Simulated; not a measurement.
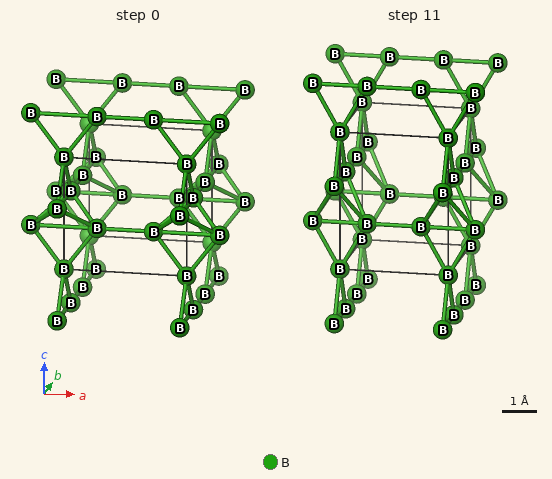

The structure of solid B (a generated structure, set up in P-4m2) (coarse preliminary run) before (left) and after (right) a relaxation, at one scale.

A ball-and-stick model of the cell of the calculation, seen slightly off an axis.

The calculation used an electronic-structure code, DFT PBE, scalar-relativistic, plane waves, PAW.

The input:
```yaml
crystal:
  lattice:
    - [3.76330976, 0.0, 0.0]
    - [0.0, 3.76330976, 0.0]
    - [0.0, 0.0, 3.49491969]
  atoms:
    - { symbol: B, position: [0.0, 0.26963234, 0.61936938] }
    - { symbol: B, position: [0.26963234, 0.0, 0.38063062] }
    - { symbol: B, position: [0.73036766, 0.0, 0.38063062] }
    - { symbol: B, position: [0.0, 0.73036766, 0.61936938] }
    - { symbol: B, position: [0.0, 0.0, 0.0] }
basis:
  ecutwfc: 420
kpoints:
  mp_grid: { grid: [4, 4, 6] }
hamiltonian:
  xc: pbe
scf:
  occupations: { method: gaussian, width: 0.1 }
  lower_state_search: "off"
output:
  forces: true
  stress: true
  eigenvalues: true
relax:
  adjacent_minimum: "off"
  f_tol: 0.04
  max_steps: 70
  cell: { stress_tol: 0.4 }
```

Command:
```bash
dft run input.yaml --threads 1 --pin off --max-ram 2560MiB --backend cpu --events-out ev --progress --plain --runs-dir out
```

Describe what moved and what it gained.

Answer. The largest moves relative to the cell, 0.17 Å, are those of B1, B2, B3 and B4. B1 goes along [0 −1 2]. The drawn cell changes as follows: a = b 3.763 → 3.322 Å (−11.7 %), c 3.495 → 4.285 Å (+22.6 %); the volume changes by −4.4 %. Among the contacts that change: B1–B4 2.029 → 1.666 Å, B1–B2 1.660 → 1.789 Å, B1–B4 (another image) 1.734 → 1.656 Å, B1–B5 1.673 → 1.689 Å. Bond angles that change, for instance: B2–B1–B5 91.7° → 115.1°, B2–B1–B3 75.4° → 55.5°, B1–B5–B4 74.7° → 59.1°. The space group stays P-4m2 (No. 115). Over 9 accepted moves (11 points after the start) the energy falls by 3.097 eV per cell of the calculation. Largest force component: 3 eV/Å at the start, 0.0012 eV/Å at the end. The pressure goes from 13.47 to −0.02 GPa. The SCF was repeated twice at an unchanged geometry on a basis and grid sized afresh for the cell, which shifted the energy by 46.5 meV per cell of the calculation at most.

Limits of the set-up: the k-point mesh may be coarse for a cell with partly filled bands.

Cost: the PBE cell relaxation behind this (5 atoms in its input) took 65 s of wall time on one thread of Intel Xeon at 2.5 GHz (Skylake/Cascade Lake), with a peak memory of 0.32 GiB. The host was shared, and the program was a development build.
